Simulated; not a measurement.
TaSeS

The calculation's input:

```
crystal:
  lattice:
    - [-5.0757632812, 2.9304932979, -0.0185267983]
    - [-0.0168899962, 0.0097514438, -6.0158941031]
    - [-1.7016895818, -8.8083994057, 0.0092633992]
  atoms:
    - { symbol: Ta, position: [0.3891730331, -0.0034000124, 0.8031396576] }
    - { symbol: Ta, position: [0.8167690343, -0.0023204414, 0.6217471529] }
    - { symbol: Ta, position: [0.2153049481, -0.0017880403, 0.4] }
    - { symbol: Ta, position: [0.5950218814, -0.0023204414, 0.1782528471] }
    - { symbol: Ta, position: [-0.0139666245, -0.0034000124, -0.0031396576] }
    - { symbol: Se, position: [0.1329428902, 0.2811404533, 0.6026356171] }
    - { symbol: Se, position: [0.5411123024, 0.2704912423, 0.4] }
    - { symbol: Se, position: [0.9303072732, 0.2811404533, 0.1973643829] }
    - { symbol: S, position: [0.3234918607, 0.2539475369, 0.9985631999] }
    - { symbol: S, position: [0.7249286607, 0.2539475369, 0.8014368001] }
    - { symbol: Se, position: [0.4718069001, 0.7180686068, 0.6023433825] }
    - { symbol: S, position: [0.866337337, 0.7714556847, 0.4] }
    - { symbol: Se, position: [0.2694635176, 0.7180686068, 0.1976566175] }
    - { symbol: S, position: [0.6675770032, 0.7324844135, 0.9978470206] }
    - { symbol: S, position: [0.0697299825, 0.7324844135, 0.8021529794] }
basis:
  ecutwfc: 420
kpoints:
  mp_grid: { grid: [6, 6, 6] }
hamiltonian:
  xc: pbe
  dispersion: d3bj
scf:
  occupations: { method: gaussian, width: 0.1 }
output:
  forces: true
  stress: true
  eigenvalues: true
  write_density: true
  write_potential: true
  elf: true
  volumetric_format: npy
relax:
  adjacent_minimum: "off"
  f_tol: 0.005
  max_steps: 80
  cell: { stress_tol: 0.05 }
```

Launched as:

```sh
dft run input.yaml --threads 4 --pin off --max-ram 10240MiB --backend cpu --events-out ev --progress --plain --runs-dir out
```

Below, planes, directions and counts refer to the conventional cell (a = 5.87 Å, b = 16.97 Å, c = 5.99 Å, α = 90.00°, β = 90.30°, γ = 90.00°).

The fields are those of the relaxed geometry.

Space group Cm; a generated structure, not necessarily the stable one; computed without spin polarisation.

The calculation used DFT PBE+D3(BJ), scalar-relativistic, plane waves, PAW.

> Predict the valence pseudo-density and electron localisation function between the atoms.

Ta–Se (2.53 Å): ρ is about 0.53 e/Å³ halfway; the ELF is about 0.50 at the midpoint.
Ta–S (2.45 Å): ρ at the midpoint is about 0.55 e/Å³; the ELF peaks at about 0.85 in the valence shell of S, 0.8 Å from its nucleus, and is about 0.45 at the midpoint.

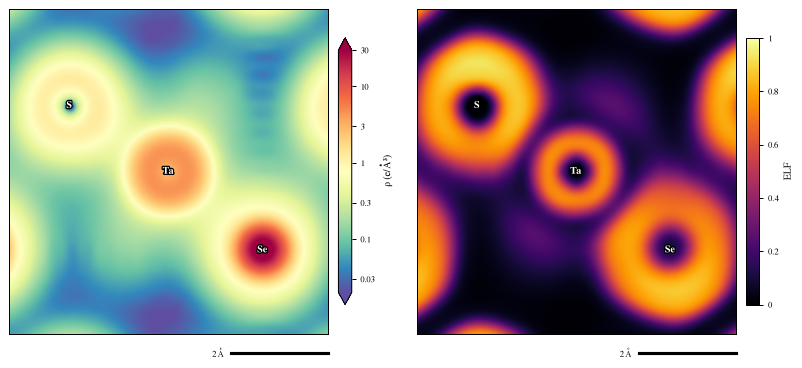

Computed valence pseudo-density and electron localisation function on the (010) plane of the conventional cell, in this order. 

The density is the valence pseudo-density of a PAW calculation; it isn't the true density close to the nuclei.

Timing: the PBE+D3(BJ) cell relaxation behind this (15 atoms in its input) took 16 min of wall time on 4 threads of Arm Neoverse V1, with a peak memory of 1.9 GiB. The host was shared, so the time is rough. The program was a development build.
